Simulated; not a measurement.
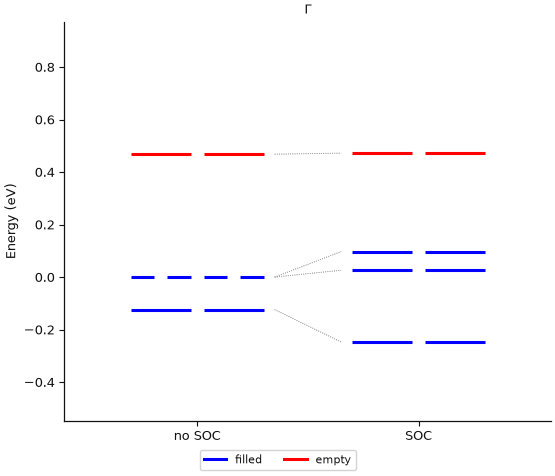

Levels at Γ, each bar one state with spin counted. Zero is the valence top without spin-orbit coupling, and the two sets are aligned on the mean of the six top valence states at Γ.

System: Ge (diamond type before straining), space group R-3m (No. 166), 2 atoms in the primitive cell, relaxed with r2SCAN, then under −1 % epitaxial 111 strain; a = 3.972 Å, c = 9.863 Å (hexagonal axes). Run without spin-orbit coupling: r2SCAN, built-in PAW set, 8×8×8 k mesh, 500 eV cutoff, Fermi-Dirac smearing of 0.02 eV. Run with it: r2SCAN, built-in PAW set, 8×8×8 k mesh, 500 eV cutoff, Fermi-Dirac smearing of 0.02 eV. Neither carries moments.

> How does spin-orbit coupling change the valence top at Γ?

Without it a twofold level lies 0.124 eV above a single one. The coupling mixes them into three pairs, the lower two 0.071 and 0.344 eV under the top one.

> What happens to the direct gaps?

The vertical gap goes from 0.47 to 0.38 eV at Γ.

> And the smallest gap over all k points computed?

It narrows from 0.40 eV (valence top at Γ, conduction bottom at (0, 0, −0.5) in reduced coordinates) to 0.30 eV.

The PAW data sets were made with another functional. LDA, GGA and most meta-GGA functionals understate gaps. The cell was built by a generator and needn't be a form met in nature.

Of two timed runs behind this (inputs of 2 atoms), the shorter took 2.8 s of wall time and the longer 6.8 s, on 2 threads of AMD EPYC 7R13 (Zen 3), plus one NVIDIA H100 GPU for one of the runs. Among them: r2SCAN single point, 2.8 s on 2 threads. The hosts were shared, and the program was a development build.
